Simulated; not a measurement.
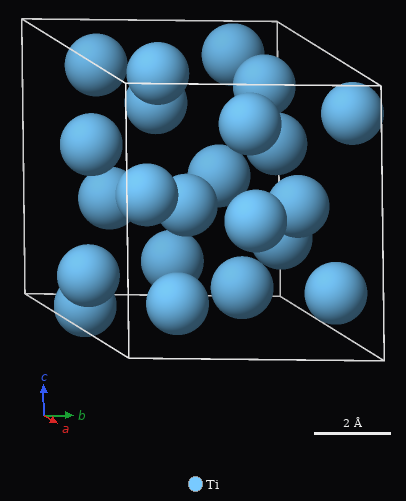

Starting frame of a dynamics run of an amorphous cell of composition Ti (22 atoms in the cell). It starts from the last geometry of an earlier run, with fresh velocities. Style: spheres-only. Shown: the simulation cell, slightly off an axis.

These are results of DFT PBE, scalar-relativistic, plane waves, PAW, not measurements.

Input
```yaml
crystal:
  lattice:
    - [7.403636, 0.024252, -0.115653]
    - [0.024252, 7.258486, -0.376421]
    - [-0.115653, -0.376421, 7.422113]
  atoms:
    - { symbol: Ti, position: [0.5886851214, 0.0113218457, 0.2038064536] }
    - { symbol: Ti, position: [0.645231116, 0.812810634, 0.4768540294] }
    - { symbol: Ti, position: [0.2657771743, 0.4143157848, 0.7609730643] }
    - { symbol: Ti, position: [0.5860966736, 0.2936618208, 0.9415385072] }
    - { symbol: Ti, position: [0.9355852115, 0.8399671398, 0.2292167347] }
    - { symbol: Ti, position: [0.0881723833, 0.9537980809, 0.5754136814] }
    - { symbol: Ti, position: [0.1893068268, 0.5021314739, 0.1682026156] }
    - { symbol: Ti, position: [0.9664837971, 0.5167811225, 0.4960574393] }
    - { symbol: Ti, position: [0.1277843714, 0.7744709601, 0.9069061411] }
    - { symbol: Ti, position: [0.437015441, 0.7701487687, 0.8661262635] }
    - { symbol: Ti, position: [0.3239362387, 0.6344254812, 0.5108442057] }
    - { symbol: Ti, position: [0.8036222284, 0.5646937745, 0.8115040637] }
    - { symbol: Ti, position: [0.4337190492, 0.0911331901, 0.645062181] }
    - { symbol: Ti, position: [0.7808008971, 0.1664394893, 0.5443075274] }
    - { symbol: Ti, position: [0.217452426, 0.2475652153, 0.4015410728] }
    - { symbol: Ti, position: [0.016381656, 0.2825842481, 0.8387469835] }
    - { symbol: Ti, position: [0.5757080786, 0.6181304331, 0.1630037088] }
    - { symbol: Ti, position: [0.254428159, 0.1325113741, 0.017382368] }
    - { symbol: Ti, position: [0.7803798874, 0.9757414421, 0.848271139] }
    - { symbol: Ti, position: [0.5906986314, 0.3975327779, 0.4646495423] }
    - { symbol: Ti, position: [0.8919288384, 0.2365424052, 0.1751359729] }
    - { symbol: Ti, position: [0.2921743075, 0.8875880736, 0.2791959073] }
  symmetry: { detect: false }
basis:
  ecutwfc: 420
  xc_grid: 1
kpoints:
  mp_grid: { grid: [1, 1, 1], shift: [0.25, 0.25, 0.25] }
hamiltonian:
  xc: pbe
scf:
  occupations: { method: fermi_dirac, width: 0.05 }
  lower_state_search: "off"
  convergence: { dr2_threshold: 1.0e-05 }
output:
  forces: true
  stress: true
md:
  timestep: 3.0
  n_steps: 77
  ensemble: nvt_langevin
  friction: 0.03
  temperature: 300.0
  initial_velocities: maxwell_boltzmann
  seed: 93838
```

Run as
```bash
dft run input.yaml --threads 2 --pin off --max-ram 5120MiB --backend cpu --events-out ev --progress --plain --runs-dir out
```

What does the trajectory do?

Over the second half the temperature averages 317 K (spread ±54 K). The potential energy in the second half lies on average 62.9 meV per atom below the first frame. The mean pressure there is −1.2 GPa. Root-mean-square distances from the starting positions over the second half, with the common drift of all atoms taken out: Ti 0.31 Å. That is small against the typical shortest distance between atoms in the first frame, about 2.6 Å: the atoms vibrate about their sites and the arrangement holds.

Along the run (each row but the first and the last is the mean over the interval that it begins):

```json
{"time (fs)": "0.0", "potential energy (meV/atom)": "0.0", "T (K)": "286", "p (GPa)": "-0.6"}
{"time (fs)": "36.0", "potential energy (meV/atom)": "-51.6", "T (K)": "360", "p (GPa)": "-1.3"}
{"time (fs)": "72.0", "potential energy (meV/atom)": "-56.1", "T (K)": "413", "p (GPa)": "-1.3"}
{"time (fs)": "108.0", "potential energy (meV/atom)": "-62.3", "T (K)": "352", "p (GPa)": "-1.3"}
{"time (fs)": "144.0", "potential energy (meV/atom)": "-63.4", "T (K)": "319", "p (GPa)": "-1.3"}
{"time (fs)": "180.0", "potential energy (meV/atom)": "-61.3", "T (K)": "310", "p (GPa)": "-1.1"}
{"time (fs)": "216.0", "potential energy (meV/atom)": "-62.2", "T (K)": "300", "p (GPa)": "-1.1"}
```

The paths of the atoms:

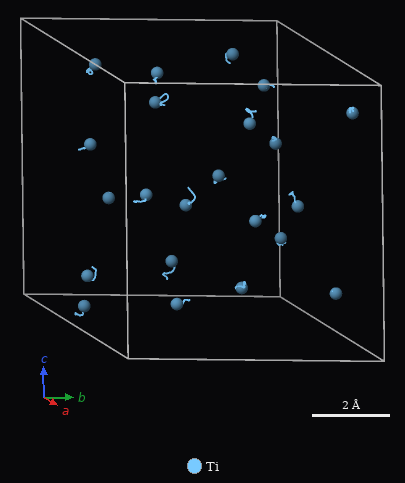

Limits of the set-up: the k-point mesh may be coarse for a cell with partly filled bands; the periodic images lie only 7.3 Å apart, so the values are limited by the cell's size.

The run took 5.2 min on 2 threads of Arm Neoverse V1, on a shared host, peak memory 0.63 GiB.
